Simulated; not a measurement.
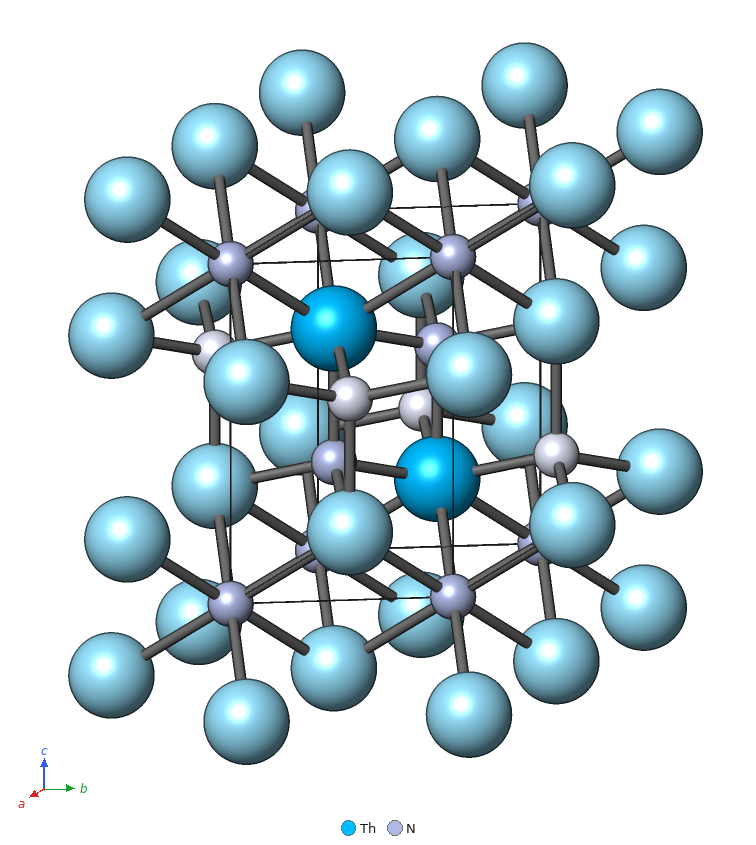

An orthographic ball-and-stick view of the structure, slightly off an axis. One conventional unit cell is framed, with atoms on its boundary repeated. Bonded atoms from the next cells complete the picture, in fainter colours.

Th$_{2}$N$_{3}$, space group P-3m1 (No. 164), a = 3.915 Å, b = 3.915 Å, c = 6.144 Å, α = 90.00°, β = 90.00°, γ = 120.00°. Starting structure: a structure type known for this compound. Earlier steps of the study may have refined or changed the cell and positions. The program was used for an electronic-structure calculation on it.

This one geometry was computed with an electronic-structure code (DFT, plane waves, PAW) at four levels of theory: r2SCAN, LDA, PBE with spin-orbit coupling and PBEsol.

### Which level gives the highest pressure at this volume, and what does that say about its equilibrium volume?

Highest: r2SCAN (-0.6 GPa), which points to the largest equilibrium volume. Lowest, with the smallest volume: LDA (-8.1 GPa). Levels within 0.5 GPa of each other can't be told apart.

### How does the band gap change with the level of theory?

All levels give a metal.

### Collect the results in a table.

| level | cutoff (eV) | k-mesh of the run's cell | gap (eV) | pressure (GPa) |
| --- | --- | --- | --- | --- |
| r2SCAN | 500 | 8×8×6 | metal | -0.6 |
| LDA | 420 | 8×8×6 | metal | -8.1 |
| PBE with spin-orbit coupling | 420 | 8×8×6 | metal | -1.3 |
| PBEsol | 420 | 8×8×6 | metal | -5.2 |

Gaps are taken on the k-mesh or band path of each run.

Wall time of the runs with 5 atoms in the input: PBEsol single point, 2.2 s; LDA single point, 2.2 s; r2SCAN single point, 5.3 s; PBE single point with spin-orbit coupling, 20 s. They ran on 4 threads of Arm Neoverse V2. Launch command: `dft run input.yaml --threads 4 --pin off --max-ram 8192MiB --backend cpu --events-out ev --progress --plain --runs-dir out`. This isn't a like-for-like benchmark. The hosts were shared, so the times are rough. The program was a development build.
